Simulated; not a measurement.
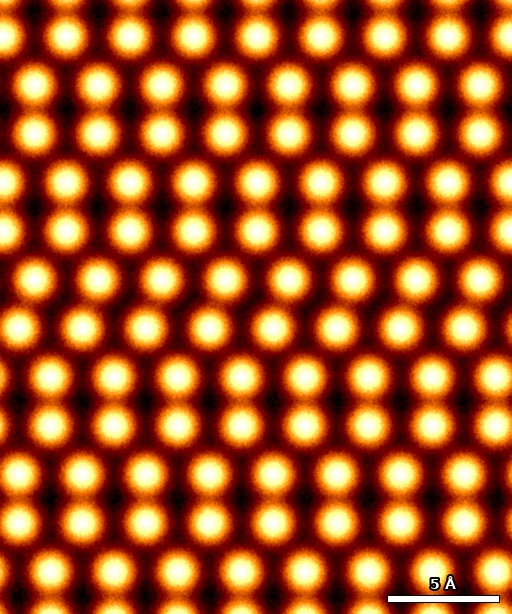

HAADF-like image of Te (I4_1/amd, No. 141) along [111]. Simulated incoherent Z contrast: every atom adds Z^1.8 spread by a probe of 1.30 Å full width; channelling and multiple scattering are left out. The display is stretched by a gamma of 0.65; percentages refer to the linear signal. Shot noise was added.

One planar defect was built into the perfect crystal by geometry alone, without relaxation. Host structure: coordinates from a relaxation with the program, DFT PBEsol, scalar-relativistic, plane waves, PAW; the starting structure was generated, so it need not be a known form of this composition.

Question: Find the planar defect and say what kind it is.

Answer: A planar fault (a stacking fault) runs horizontally about 14 Å below the top edge. The part above it is shifted along the boundary by 1/4 of the 2.92 Å repeat of the rows (0.7 Å to the right, the same as 2.2 Å to the left); both parts keep the same orientation.

The PBEsol cell relaxation behind this (2 atoms in its input) took 3.8 min on one thread (processor not recorded). The program was a development build.
